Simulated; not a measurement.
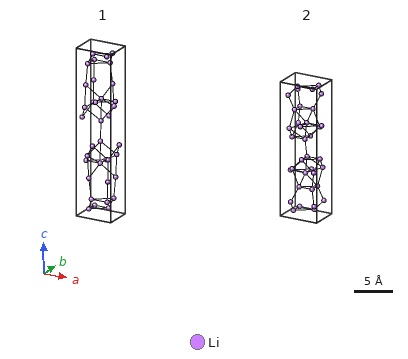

Two geometries of a crystal of Li (built on the alpha-boron_166 type) (coarse preliminary run), drawn at one scale. One is the start of a relaxation, the other its converged end. Style: ball-and-stick. Shown: the conventional cell (3 times the calculation's cell), slightly off an axis. Lengths and directions refer to the drawn axes.

Level of theory: DFT PBE, scalar-relativistic, plane waves, PAW. Settings: plane-wave cutoff 420 eV; k-point mesh 3 × 3 × 3; occupations gaussian; smearing width 0.1 eV; no spin polarisation; cell and atoms relaxed; force threshold 0.04 eV/Å; at most 70 steps.

Which one is relaxed?

Structure 1 is the relaxed one. Case: alpha-boron type (R-3m, No. 166). The energy falls by 2.776 eV per cell of the calculation in 6 accepted moves (7 points after the start). Largest force component: 0.83 eV/Å at the start, 0.028 eV/Å at the end. The pressure goes from 3.97 to 0.07 GPa. The SCF was repeated once at an unchanged geometry on a basis and grid sized afresh for the cell, which shifted the energy by 13.4 meV per cell of the calculation at most. The largest moves relative to the cell, 0.74 Å, are those of Li atoms. Cell: a = b 7.062 → 6.714 Å (−4.9 %), c 18.066 → 22.640 Å (+25.3 %). Volume +13.3 %. Near-neighbour distances that change, for instance: Li–Li 4.544 → 3.054 Å, Li–Li 2.518 → 3.660 Å, Li–Li 2.400 → 2.840 Å, Li–Li 2.585 → 3.021 Å. Near contacts open: Li–Li (2.52 → 3.66 Å). Among the angles between lasting bonds that change: Li–Li–Li 129.2° → 176.8°, Li–Li–Li 107.0° → 91.2°. The space group stays R-3m (No. 166). The run took roughly 15 core-seconds on a shared host.
